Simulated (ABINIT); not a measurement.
# MnSi (Pm-3m) in ABINIT: reference runs

How does MnSi come out in PBE? The cell is run as given.

Program: ABINIT 10.8.3 (patched build). These are calculated values, not measurements. Logs are shortened: lines on timing, memory, paths and dates and some standing lists are left out, and cuts for length are marked. The log counts tension as positive stress, the text compression.

### 1 The crystal as given

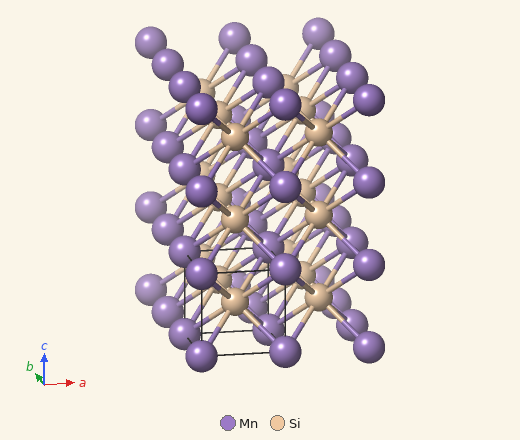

The structure, seen slightly off an axis (manganese light purple, silicon light orange).

The cell was built by a generator and needn't be a form met in nature.

### 2 Single point, PBE, collinear spin, ferromagnetic start

run.abi reads:

```
# Pseudopotentials
pp_dirpath "./"
pseudos "Mn.GGA_PBE-JTH.xml, Si.GGA_PBE-JTH.xml"

# Structure
acell 3.07218072 3.07218072 3.07218072 Angstrom
rprim
     1.0000000000     0.0000000000     0.0000000000
     0.0000000000     1.0000000000     0.0000000000
     0.0000000000     0.0000000000     1.0000000000
ntypat 2
znucl 25 14
natom 2
typat 1 2
xred
     0.0000000000     0.0000000000     0.0000000000
     0.5000000000     0.5000000000     0.5000000000

# Plane-wave basis
ecut 26.0
pawecutdg 48.0
pawxcdev 0

# k points
kptopt 1
ngkpt 9 9 9
nshiftk 1
shiftk 0.0 0.0 0.0

# Exchange and correlation
ixc 11

# Bands and occupations
nband 15
occopt 3
tsmear 0.00183747

# Spin
nsppol 2
spinat
     0.0000000000     0.0000000000     4.0000000000
     0.0000000000     0.0000000000     0.0000000000

# SCF cycle
nstep 100
tolvrs 1.0e-9

# Output
iomode 3
prtwf 0
prtden 0
prteig 0
prtebands 0
enunit 2
```

Potentials or basis: JTH PAW PBE v2.0.

Command:

```bash
$ abinit run.abi > log 2>&1
```

run.abo:

```text
.Version 10.8.3 of ABINIT
 Symmetries : space group Pm -3 m (#221); Bravais cP (primitive cubic)
================================================================================
 Values of the parameters that define the memory need of the present run
     intxc =       0    ionmov =       0      iscf =      17    lmnmax =      18
     lnmax =       6     mgfft =      30  mpssoang =       3    mqgrid =    3001
     natom =       2  nloc_mem =       2    nspden =       2   nspinor =       1
    nsppol =       2      nsym =      48    n1xccc =       1    ntypat =       2
    occopt =       3   xclevel =       2
       mpw =        1264          nfft =       27000          nkpt =          35
 PAW method is used; the additional fine FFT grid is defined by:
   mgfftf=        40    nfftf =     64000
================================================================================
================================================================================

--------------------------------------------------------------------------------
------------- Echo of variables that govern the present computation ------------
--------------------------------------------------------------------------------
 -outvars: echo values of preprocessed input variables --------
            acell      5.8055801701E+00  5.8055801701E+00  5.8055801701E+00 Bohr
              amu      5.49380500E+01  2.80855000E+01
             ecut      2.60000000E+01 Hartree
           enunit           2
              ixc          11
         kptrlatt        9    0    0      0    9    0      0    0    9
          kptrlen      5.22502215E+01
            natom           2
            nband          15
            ngfft          30      30      30
          ngfftdg          40      40      40
             nkpt          35
           nspden           2
           nsppol           2
            nstep         100
             nsym          48
           ntypat           2
           occopt           3
        pawecutdg      4.80000000E+01 Hartree
         pawxcdev           0
           prtden           0
        prtebands           0
           prteig           0
            prtwf           0
          spgroup         221
           spinat      0.0000000000E+00  0.0000000000E+00  4.0000000000E+00
                       0.0000000000E+00  0.0000000000E+00  0.0000000000E+00
           tolvrs      1.00000000E-09
           tsmear      1.83747000E-03 Hartree
            typat      1  2
           useylm           1
           xangst      0.0000000000E+00  0.0000000000E+00  0.0000000000E+00
                       1.5360903600E+00  1.5360903600E+00  1.5360903600E+00
            xcart      0.0000000000E+00  0.0000000000E+00  0.0000000000E+00
                       2.9027900850E+00  2.9027900850E+00  2.9027900850E+00
             xred      0.0000000000E+00  0.0000000000E+00  0.0000000000E+00
                       5.0000000000E-01  5.0000000000E-01  5.0000000000E-01
            znucl       25.00000   14.00000

================================================================================

[... 179 lines left out ...]
      occupation numbers for kpt#   1
   1.00000    1.00000    1.00000    1.00000    1.00000    1.00000    1.00000    1.00000
   1.00000    1.00000    0.00000    0.00000    0.00000    0.00000    0.00000
 prteigrs : prtvol=0 or 1, do not print more k-points.

 Eigenvalues (hartree) for nkpt=  35  k points, SPIN DOWN:
 kpt#   1, nband= 15, wtk=  0.00137, kpt=  0.0000  0.0000  0.0000 (reduced coord)
  -2.56371   -1.41599   -1.41599   -1.41599   -0.12541    0.24529    0.24529    0.33584
   0.33584    0.33584    0.39247    0.39247    0.39247    0.58974    0.58974
      occupation numbers for kpt#   1
   1.00000    1.00000    1.00000    1.00000    1.00000    1.00000    1.00000    0.00000
   0.00000    0.00000    0.00000    0.00000    0.00000    0.00000    0.00000
 prteigrs : prtvol=0 or 1, do not print more k-points.

 Fermi (or HOMO) energy (eV) =   8.25581   Average Vxc (eV)= -11.49633
 Eigenvalues (   eV  ) for nkpt=  35  k points, SPIN UP:
 kpt#   1, nband= 15, wtk=  0.00137, kpt=  0.0000  0.0000  0.0000 (reduced coord)
 -71.72290  -40.44997  -40.44997  -40.44997   -3.33757    5.58113    5.58113    7.31960
   7.31960    7.31960   10.76897   10.76897   10.76897   15.77209   15.77209
 prteigrs : prtvol=0 or 1, do not print more k-points.

 Eigenvalues (   eV  ) for nkpt=  35  k points, SPIN DOWN:
 kpt#   1, nband= 15, wtk=  0.00137, kpt=  0.0000  0.0000  0.0000 (reduced coord)
 -69.76211  -38.53113  -38.53113  -38.53113   -3.41249    6.67479    6.67479    9.13870
   9.13870    9.13870   10.67977   10.67977   10.67977   16.04769   16.04769
 prteigrs : prtvol=0 or 1, do not print more k-points.

--- !EnergyTerms
iteration_state     : {dtset: 1, }
comment             : Components of total free energy in Hartree
kinetic             :  1.41951881740253E+01
hartree             :  2.97476596599613E+01
xc                  : -6.10487165738849E+00
Ewald energy        : -6.71785580514636E+01
psp_core            :  3.35706194061035E+00
local_psp           : -7.62599827899586E+01
PAW spherical_terms : -6.55291809443608E+00
internal            : -1.08796420818650E+02
'-kT*entropy'       : -1.12630578991100E-03
total_energy        : -1.08797547124440E+02
total_energy_eV     : -2.96053207741845E+03
...

--- !EnergyTermsDC
iteration_state     : {dtset: 1, }
comment             : '"Double-counting" decomposition of free energy'
band_energy         : -1.19136114227195E+01
Ewald energy        : -6.71785580514636E+01
psp_core            :  3.35706194061035E+00
xc_dc               : -2.93098733511395E+01
PAW spherical_terms : -3.75143341595476E+00
internal            : -1.08796414300667E+02
'-kT*entropy'       : -1.12630578991100E-03
total_energy_dc     : -1.08797540606457E+02
total_energy_dc_eV  : -2.96053190005510E+03
...

--- !EnergyTermsWithPAWCore
iteration_state     : {dtset: 1, }
comment             : 'Components of total free energy, including PAW core contributions'
Total energy        : -1.44866644801177E+03
Total energy DC     : -1.44866644149378E+03
Total energy (eV)   : -3.94202222584415E+04
Total energy DC (eV): -3.94202220810782E+04
...

 Cartesian components of stress tensor (hartree/bohr^3)
  sigma(1 1)=  8.67936063E-04  sigma(3 2)=  0.00000000E+00
  sigma(2 2)=  8.67936063E-04  sigma(3 1)=  0.00000000E+00
  sigma(3 3)=  8.67936063E-04  sigma(2 1)=  0.00000000E+00

-Cartesian components of stress tensor (GPa)         [Pressure= -2.5536E+01 GPa]
- sigma(1 1)=  2.55355606E+01  sigma(3 2)=  0.00000000E+00
- sigma(2 2)=  2.55355606E+01  sigma(3 1)=  0.00000000E+00
- sigma(3 3)=  2.55355606E+01  sigma(2 1)=  0.00000000E+00

== END DATASET(S) ==============================================================
================================================================================

 -outvars: echo values of variables after computation  --------
            acell      5.8055801701E+00  5.8055801701E+00  5.8055801701E+00 Bohr
           etotal     -1.0879754061E+02
            fcart     -0.0000000000E+00 -0.0000000000E+00 -0.0000000000E+00
                      -0.0000000000E+00 -0.0000000000E+00 -0.0000000000E+00
           strten      8.6793606297E-04  8.6793606297E-04  8.6793606297E-04
                       0.0000000000E+00  0.0000000000E+00  0.0000000000E+00
           xangst      0.0000000000E+00  0.0000000000E+00  0.0000000000E+00
                       1.5360903600E+00  1.5360903600E+00  1.5360903600E+00
             xred      0.0000000000E+00  0.0000000000E+00  0.0000000000E+00
                       5.0000000000E-01  5.0000000000E-01  5.0000000000E-01
 Calculation completed.
```

Wall time 94 s (1 thread of Intel Xeon Platinum 8488C (Sapphire Rapids), shared host); peak memory 0.15 GiB.

Results:

```
Free energy                                           : -2960.5319 eV
Pressure                                              : -25.5 GPa
Band gap on the k mesh                                : none (metal or under the smearing width)
Net moment                                            : 1.64 μB per cell
Site moments                                          : Mn +1.76; Si -0.10 μB
Valence electrons inside the program's atomic spheres : Mn 13.18; Si 1.43
```

Levels at points of the mesh, in eV from the Fermi level:
Spin up:
```csv
k point,band 8,band 9,band 10,band 11,band 12,band 13
"(0.00, 0.00, 0.00)",-0.94,-0.94,-0.94,2.51,2.51,2.51
```
Spin down:
```tsv
k point	band 7	band 8	band 9	band 10	band 11	band 12
(0.00, 0.00, 0.00)	-1.58	0.88	0.88	0.88	2.42	2.42
```

Caveat: so large a pressure means that the cell lies far from this level's equilibrium, or that cutoff or potentials fall short.
